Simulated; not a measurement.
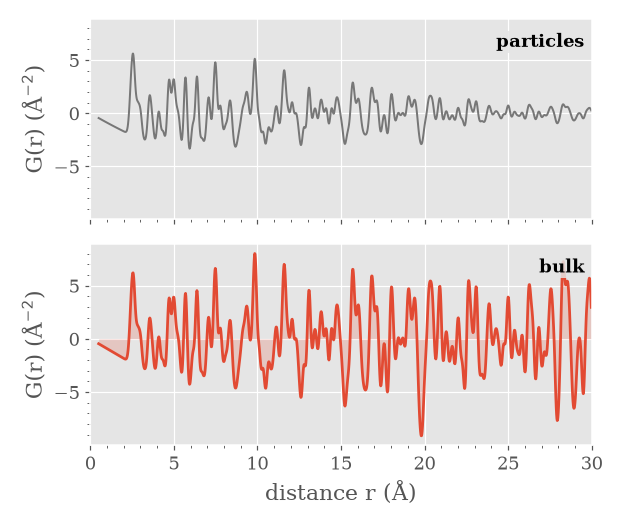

Computed X-ray G(r), with each pair weighted by the product of the atomic numbers (X-ray weights at Q = 0) and a uniform peak width σ = 0.10 Å, for spherical particles of V with the bulk structure: the bulk G(r) is multiplied by the envelope of a sphere of diameter D, 1 − 3r/2D + r³/2D³, with no surface relaxation. The number density is 0.0732 atoms per Å³. Structure used: coordinates from a relaxation with DFT r2SCAN, scalar-relativistic, plane waves, PAW; the starting structure was generated, so it need not be a known form of this composition.

Q: Estimate the particle diameter.

A: About 40 Å: the amplitude is half of the bulk value at r ≈ 13.9 Å.

Q: Roughly how many atoms does one particle hold?

A: About 2500 (number density 0.0732 Å⁻³ times πD³/6).

Cost: the r2SCAN cell relaxation behind this (2 atoms in its input) needed 3.9 min on 4 threads (processor not recorded). The program was a development build.
